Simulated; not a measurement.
System: zincblende CuI, space group F-43m, 2 atoms in the primitive cell, in a cell relaxed beforehand; cubic a = 6.079 Å. Run without spin-orbit coupling: PBE, built-in PAW set, 12×12×12 k mesh, 420 eV cutoff, Fermi-Dirac smearing of 0.05 eV. Run with it: PBE, built-in PAW set, 12×12×12 k mesh, 420 eV cutoff, Fermi-Dirac smearing of 0.05 eV. Neither carries moments.

Without spin-orbit coupling the direct gap is 1.10 eV at Γ.

> What does spin-orbit coupling change near the gap?

The threefold valence top at Γ (six states with spin) splits into a fourfold level on top and a twofold one 0.42 eV below it, the split-off level. The vertical gap goes from 1.10 to 0.95 eV at Γ. A third of the splitting is 0.14 eV, which accounts for the change at Γ: the fourfold level rises by about that much. The smallest gap over all k points computed narrows from 1.10 eV (valence top at Γ, conduction bottom at Γ) to 0.95 eV.

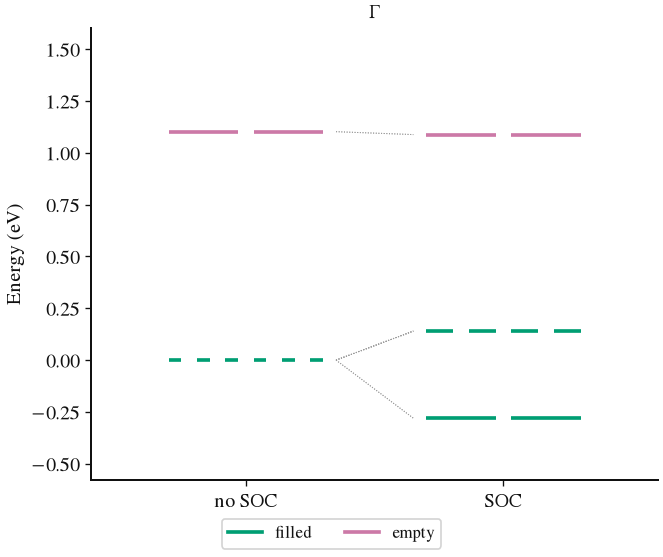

Levels at Γ, each bar one state with spin counted. Zero is the valence top without spin-orbit coupling, and the two sets are aligned on the mean of the six top valence states at Γ.

LDA, GGA and most meta-GGA functionals understate gaps.

Time and hardware: of two timed runs behind this (inputs of 2 atoms), the shorter took 25 s of wall time and the longer 75 s, on one thread (processor not recorded). The program was a development build.
